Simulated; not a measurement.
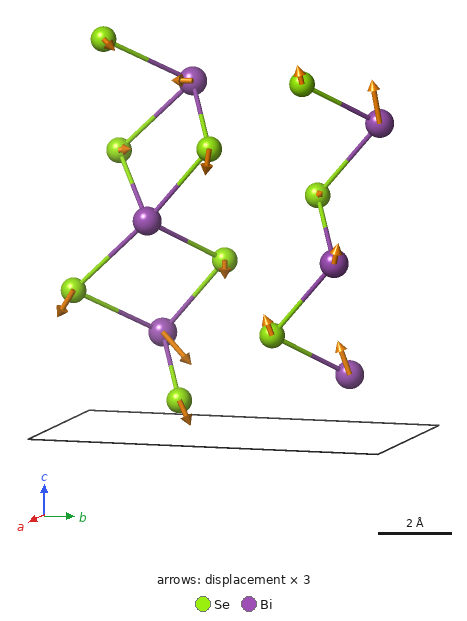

A relaxation of a slab of composition Bi2Se3 (cut from the R-3m phase). The starting structure is drawn; orange arrows show the displacements, 3 times their true length.

The picture is a ball-and-stick view of the cell of the calculation, outlined in the plane, without the vacuum, seen slightly off an axis.

The slab is the (1 0 1) face of Bi2Se3.

Theory: DFT PBE+D3(BJ), scalar-relativistic, plane waves, PAW. Settings: plane-wave cutoff 420 eV; k-point mesh 9 × 4 × 1; occupations gaussian; smearing width 0.05 eV; no spin polarisation; dipole correction; atoms relaxed in a fixed cell; force threshold 0.02 eV/Å; at most 60 steps.

What happened in the run?

Over 8 accepted moves (9 points after the start) the energy falls by 1.407 eV per cell of the calculation. The largest force component goes from 1.7 to 0.017 eV/Å. The line search rejected the trial step at point 7 of the run, counted from 0. A Bi atom moves most relative to the structure's centre: 0.41 Å at 11° to the normal (+c side). By element the largest moves are Bi 0.41 Å, Se 0.32 Å. The lattice vectors keep their values. Near-neighbour distances that change, for instance: Bi–Se 3.069 → 2.664 Å, Bi–Se 3.069 → 3.375 Å, Bi–Se 3.069 → 2.810 Å, Bi–Se 3.069 → 2.850 Å. Bond angles that change, for instance: Se–Bi–Se 174.5° → 158.4°, Se–Bi–Se 91.0° → 100.4°, Se–Bi–Se 84.9° → 93.3°.

Run time: the PBE+D3(BJ) relaxation behind this (15 atoms in its input) took 8 min of wall time on 8 threads of Arm Neoverse V2, with a peak memory of 5.7 GiB. The command was `dft run input.yaml --threads 8 --pin off --max-ram 15360MiB --backend cpu --events-out ev --progress --plain --runs-dir out`. The host was shared, so the time is rough. The program was a development build.
